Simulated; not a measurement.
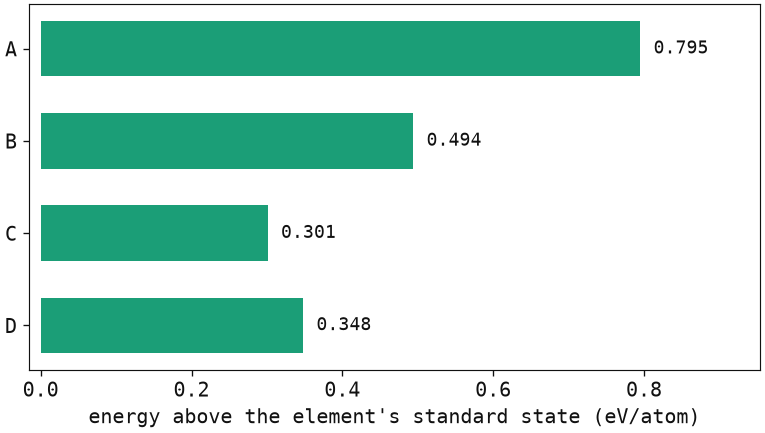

The figure shows the energy above the element's standard state of each starting structure type for Rh. The labels are replaced by letters. In alphabetical order the cases are: Se type; alpha-gallium type; beta-tungsten (A15); simple hexagonal.

Computed with an electronic-structure code: a formula put on the sites of a structure type, uncorrected energy per atom over the elements' standard states (H N O F Cl as gases), plane-wave PAW DFT, cell and atoms relaxed at 0 K and 0 GPa, spin start parallel or as listed, metals to 4 meV/atom. Level: PBE, no spin polarisation.

wave cutoff 420 eV.

The names give the starting types; a cell can relax into another structure.

Which letter stands for which starting structure type?

A: Se type (0.795 eV/atom); B: simple hexagonal (0.494 eV/atom); C: beta-tungsten (A15) (0.301 eV/atom); D: alpha-gallium type (0.348 eV/atom).

Cost: 4 timed runs behind this (PBE cell relaxation) took 30 s to 4.6 min of wall time each, on one thread (processor not recorded). The program was a development build.
